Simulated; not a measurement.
**GeSi: band-structure calculation**

- system: GeSi (P6₃mc, 8 atoms in the cell)
- method: DFT, r2SCAN+rVV10, plane waves, PAW, no spin polarisation

The structure was built on a prototype by a generator. The geometry comes from this level: r2scan-rvv10.

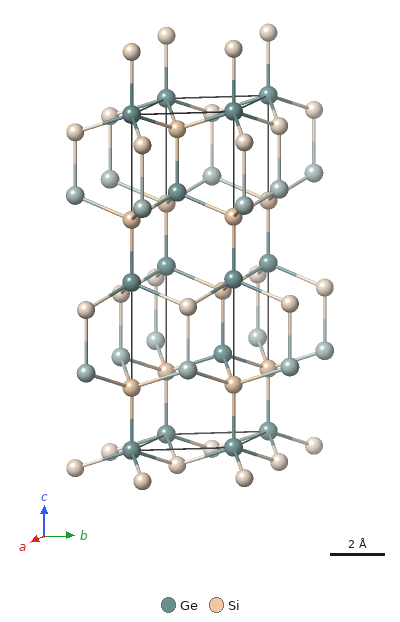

**Figure 1.** The structure (ball-and-stick view of the cell of the calculation, seen slightly off an axis; neighbours outside the cell are drawn fainter).

### Key numbers

| quantity | value |
| --- | --- |
| outcome | converged |
| space group (tolerance 0.01 Å) | P6₃mc (186) |
| electrons treated | 72 |
| free energy | −19761.0113 eV |
| Fermi energy | 7.876 eV |
| band gap | 0.71 eV |
| pressure | −0.01 GPa |
| largest force (length of the vector) | 0.004 eV/Å |
| hardware | 4 threads of Arm Neoverse V1, 24 GiB of memory available, shared host |
| wall time | 19 s (CPU time 73 s) |
| peak memory | 0.96 GiB |

### Input file
```yaml
crystal:
  lattice:
    - [3.9023442507, 0.0, 0.0]
    - [-1.9511721254, 3.3795292554, 0.0]
    - [0.0, 0.0, 12.8244044055]
  atoms:
    - { symbol: Ge, position: [0.0, 0.0, 0.0006071356] }
    - { symbol: Ge, position: [0.3333333333, 0.6666666667, 0.249670484] }
    - { symbol: Ge, position: [0.0, 0.0, 0.5006071356] }
    - { symbol: Ge, position: [0.6666666667, 0.3333333333, 0.749670484] }
    - { symbol: Si, position: [0.0, 0.0, 0.1869450264] }
    - { symbol: Si, position: [0.3333333333, 0.6666666667, 0.4377773541] }
    - { symbol: Si, position: [0.0, 0.0, 0.6869450264] }
    - { symbol: Si, position: [0.6666666667, 0.3333333333, 0.9377773541] }
kpoints:
  mp_grid: { grid: [12, 12, 2] }
  band_path:
    path:
      - [0.0, 0.0, 0.0]
      - [0.5, 0.0, 0.0]
      - [0.3333333333, 0.3333333333, 0.0]
      - [0.0, 0.0, 0.5]
      - [0.5, 0.0, 0.5]
      - [0.3333333333, 0.3333333333, 0.5]
    npoints: 1
hamiltonian:
  xc: r2scan
  dispersion: rvv10
scf:
  occupations: { method: fermi_dirac, width: 0.03 }
  n_extra_bands: 6
output:
  forces: true
  stress: true
  eigenvalues: true
```

Launched with:
```bash
dft run input.yaml --threads 4 --pin off --max-ram 4608MiB --backend cpu --events-out ev --progress --plain --runs-dir out
```

### Output
```
scf.n_extra_bands = 6 over 36 filled bands (N_el = 72.0): the run solves 42 bands
Engine: dft, aarch64-unknown-linux-gnu
Pseudopotentials: kind: paw
Pseudopotential: Ge, paw, valence charge 14, recommended cutoff 500 eV (meta_gga), Ge.paw
Pseudopotential: Si, paw, valence charge 4, recommended cutoff 500 eV (meta_gga), Si.paw
Functional definition: r2SCAN+rVV10
  parameter k0 = 0.174
  parameter k1 = 0.065
  parameter a1 = 4.9479
  exchange = r2scan_x(k0 = k0, k1 = k1, a1 = a1)
  correlation = r2scan_c + rvv10(11.95, 0.0093)
Crystal: 8 atoms, lattice volume = 169.129 Å³
Basis set: ecut = 500 eV, 4277 PW (Γ), exchange–correlation on 128×128×432 points (64 copies of the dense FFT grid, shifted against one another)
Bands: 42, of which v1, the nominal top of the filled ones, is band 36 counted from 1 (35 counted from 0)
Symmetry: 12 space group operations
Space group: P63mc (ITA 186), of the structure as read, at distance tolerance 5.5e-5 Å
k-points: 38 of 288
Non-local potential: Ge, projectors of the file, l = 0: 2, l = 1: 2, l = 2: 3, l = 3: 1
Non-local potential: Si, projectors of the file, l = 0: 2, l = 1: 2, l = 2: 2
PAW form: soft (Blöchl's): semilocal exchange-correlation on the pseudo side does not see the compensation charge
rVV10 density: all electrons in the spheres
PAW frozen core: Ge, regenerated for the run's functional (the file was generated under x = pbe(κ = 0.804, μ = 0.2195149727645171), c = pbe(β = 0.06672455060314922))
PAW frozen core: Si, regenerated for the run's functional (the file was generated under x = pbe(κ = 0.804, μ = 0.2195149727645171), c = pbe(β = 0.06672455060314922))
PAW one-centre angular grid: Ge, 590 points (default); XC on 160 Gauss nodes
PAW one-centre angular grid: Si, 302 points (default); XC on 160 Gauss nodes
Initial density: superposition of atomic densities (neutral atoms: chi_scale 0, normalization atom), corrected by the library's trained network
Initial wavefunctions: pseudopotential atomic-orbital guess
Functional: x = r2scan, c = r2scan + rvv10(b = 11.95, C = 0.0093); τ floored in thin density (d = 2e-4 eV/Å³)
SCF iter   1: F=—  HF=-19760.974166 eV  |F-HF|=—  |Δ(HF+E_count)|=         —  Δρ=5.59e-3  dr2=5.24e-2  dr2_τ=3.18e-2  ethr=1.77e-3  ⟨swp⟩=7.2  Hψ=6508  notcnv=0
preconditioner: auto → Resta (q_TF=auto, 2.366 Å⁻¹)  ε∞=4.8  [insulator: Δε(μ)=0.697 eV  Ē_g=8.244 eV  σ=0.030 eV  W_gap=1.00  n_scr=38 (ndim 8)  ℏωp=16.2 eV  f_vac=0.008  D(μ)=0.00/eV (n_scr^D=0)  ε∞_Penn≈4.8]
SCF iter   2: F=—  HF=-19761.013791 eV  |F-HF|=—  |Δ(HF+E_count)|=   3.96e-2  Δρ=2.11e-3  dr2=8.37e-3  dr2_τ=8.97e-5  ethr=7.28e-5  ⟨swp⟩=3.0  Hψ=3570  notcnv=0  defer=52
SCF iter   3: F=—  HF=-19761.011836 eV  |F-HF|=—  |Δ(HF+E_count)|=   1.95e-3  Δρ=1.32e-3  dr2=2.79e-3  dr2_τ=2.16e-5  ethr=1.16e-5  ⟨swp⟩=2.0  Hψ=2311  notcnv=0  defer=52
SCF iter   4: F=—  HF=-19761.011320 eV  |F-HF|=—  |Δ(HF+E_count)|=   5.17e-4  Δρ=2.17e-4  dr2=5.72e-5  dr2_τ=5.24e-7  ethr=3.88e-6  ⟨swp⟩=2.0  Hψ=2144  notcnv=0  defer=52
SCF iter   5: F=—  HF=-19761.011254 eV  |F-HF|=—  |Δ(HF+E_count)|=   6.59e-5  Δρ=4.77e-5  dr2=4.29e-6  dr2_τ=3.57e-8  ethr=7.95e-8  ⟨swp⟩=2.0  Hψ=2912  notcnv=0  defer=52
SCF iter   6: F=-19761.011252 eV  HF=-19761.011252 eV  |F-HF|=7.00e-8  |Δ(HF+E_count)|=   2.20e-6  Δρ=7.80e-6  dr2=9.17e-8  dr2_τ=1.42e-9  ethr=1.39e-10  ⟨swp⟩=8.0  Hψ=7794  notcnv=0
SCF 1 converged in 6 iterations: F = -19761.011252 eV  dr2 = 9.17e-8
  greatest PAW one-centre occupation: 0.998 electrons in one spin orbital (limit 2), on the Ge atom at site 2 (counted from 0), in its partial waves of l = 2
```

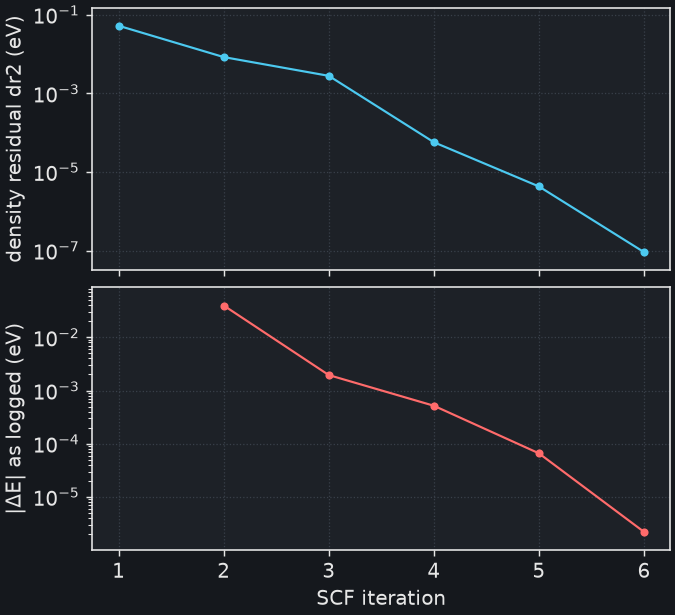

**Figure 2.** Convergence of the self-consistent field: density residual dr2 and size of the energy change against the SCF iteration. The residual falls at every step.

```
NSCF: frozen V_eff on 6 k-points
SCF converged after 6 iterations
Free energy (F): -19761.011252 eV
Harris-Foulkes:  -19761.011252 eV  (|F-HF|=7.00e-8)
Internal energy: -19761.011251 eV  (E = F + TS)
E sigma→0 (E₀):  -19761.011252 eV
Entropy (-TS):   -0.000000 eV (-0.000 meV/atom)
Fermi energy:    7.875668 eV
--- Per-component energies (eV) ---
  E_band       = -640.623393
  E_kinetic    = 606.526453
  E_local      = -10583.787776  (includes V_loc(G=0)·N_el)
  E_nonlocal   = 1781.254561
  E_hartree    = 4659.228780
  E_xc         = -476.321858
  E_vxc        = -470.030769  (∫ρ·V_xc dr)
  E_paw        = -10216.041793  (= ΣΔE_a)
  E_vpaw       = -1316.068934  (= ΣTr[D̂ρ^β])
  E_aug_tail   = 0.000178  (compensation charges beyond the density's cutoff)
  E_vtau       = 23.031129  (kinetic-family band-sum trace: ∫τ·v_τ [+ j·A + Jᵃ·Aᵃ] dr)
  E_ewald      = -5527.221002
  E_core_change = -4.648795  (= ΣΔE_core)
  E_smearing   = -0.000000  (= −TS)
  E_closure    = -0.000000  (closes the sum)
  Σ components = -19761.011252   (vs F -19761.011252, Δ=0.00e0)
--- Forces (eV/Å), atoms counted from 1 ---
  atom   1  Ge    -0.00000000     0.00000000    -0.00275411
  atom   2  Ge    -0.00000000     0.00000000    -0.00399965
  atom   3  Ge     0.00000000    -0.00000000    -0.00275411
  atom   4  Ge     0.00000000    -0.00000000    -0.00399965
  atom   5  Si    -0.00000000    -0.00000000     0.00286049
  atom   6  Si     0.00000000     0.00000000     0.00389612
  atom   7  Si     0.00000000     0.00000000     0.00286049
  atom   8  Si     0.00000000     0.00000000     0.00389612
  max |Σ_I F_I| component: 5.71e-6 eV/Å
--- Stress (GPa, compression-positive) ---
       -0.019198      -0.000000       0.000000
        0.000000      -0.019198       0.000000
        0.000000       0.000000      -0.004875
  P = ⅓ Tr σ = -0.0144 GPa (-0.144 kbar)
--- Band table (eV; the first three rows and the last of 38) ---
  k-point 0: bands = ["-17.4905", "-17.4904", "-17.4856", "-17.4856", "-17.4846", "-17.4846", "-17.4821", "-17.4821", "-17.4786", "-17.4786", "-17.4778", "-17.4778", "-17.4536", "-17.4536", "-17.4534", "-17.4534", "-17.4469", "-17.4469", "-17.4465", "-17.4465", "-5.5933", "-4.7965", "-4.7743", "-3.2973", "-0.1490", "2.9404", "2.9833", "6.0023", "6.0023", "6.5379", "6.5379", "6.6507", "6.6507", "7.3697", "7.5381", "7.5381", "8.5366", "9.0289", "9.4008", "9.6926", "10.0156", "10.0156"]
  k-point 1: bands = ["-17.4904", "-17.4904", "-17.4851", "-17.4851", "-17.4851", "-17.4851", "-17.4821", "-17.4821", "-17.4782", "-17.4782", "-17.4782", "-17.4782", "-17.4535", "-17.4535", "-17.4535", "-17.4535", "-17.4467", "-17.4467", "-17.4467", "-17.4467", "-5.3865", "-5.3865", "-3.8987", "-3.8987", "0.8643", "0.8643", "5.4628", "5.4628", "6.1561", "6.1561", "6.1561", "6.1561", "7.1889", "7.1889", "7.1889", "7.1889", "8.6977", "8.6977", "9.8995", "9.8995", "10.3991", "10.3991"]
  k-point 2: bands = ["-17.4902", "-17.4902", "-17.4857", "-17.4854", "-17.4851", "-17.4841", "-17.4819", "-17.4810", "-17.4785", "-17.4781", "-17.4777", "-17.4773", "-17.4539", "-17.4536", "-17.4535", "-17.4532", "-17.4471", "-17.4467", "-17.4467", "-17.4463", "-5.5107", "-4.7147", "-4.6928", "-3.2145", "-0.1146", "2.9242", "2.9662", "5.2559", "5.8065", "5.8650", "5.9931", "6.3908", "6.4648", "6.7260", "7.2266", "7.4008", "9.1419", "9.5006", "9.9386", "9.9881", "10.1927", "10.2298"]
  k-point 37: bands = ["-17.4880", "-17.4880", "-17.4870", "-17.4870", "-17.4802", "-17.4802", "-17.4762", "-17.4762", "-17.4739", "-17.4739", "-17.4721", "-17.4721", "-17.4537", "-17.4537", "-17.4531", "-17.4531", "-17.4468", "-17.4468", "-17.4458", "-17.4458", "-2.3599", "-2.3599", "-2.3073", "-2.3073", "-0.1322", "-0.1322", "-0.0835", "-0.0835", "2.6119", "2.6119", "3.2269", "3.2269", "4.5631", "4.5631", "4.9200", "4.9200", "9.0520", "9.0520", "10.8162", "10.8162", "12.3061", "12.3061"]
```

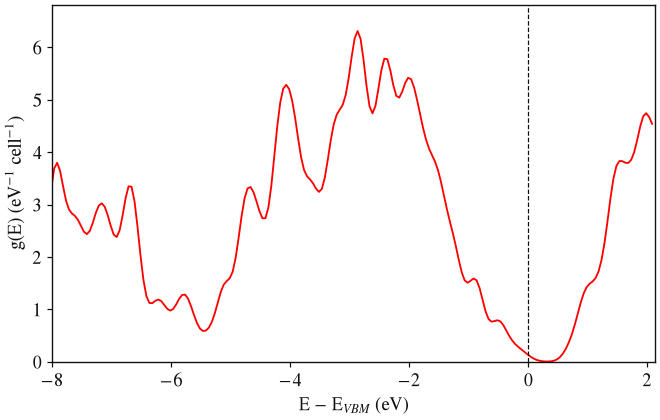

**Figure 3.** Density of states (the curve is built from the levels of the k mesh with Gaussians 0.3 eV wide, which also blur the band edges), with energies from the valence-band top. There is a gap of 0.71 eV on the k-point mesh. The curves stop near 1.8 eV above the Fermi level, where the computed bands end. Small ripples come from the finite k-point mesh.
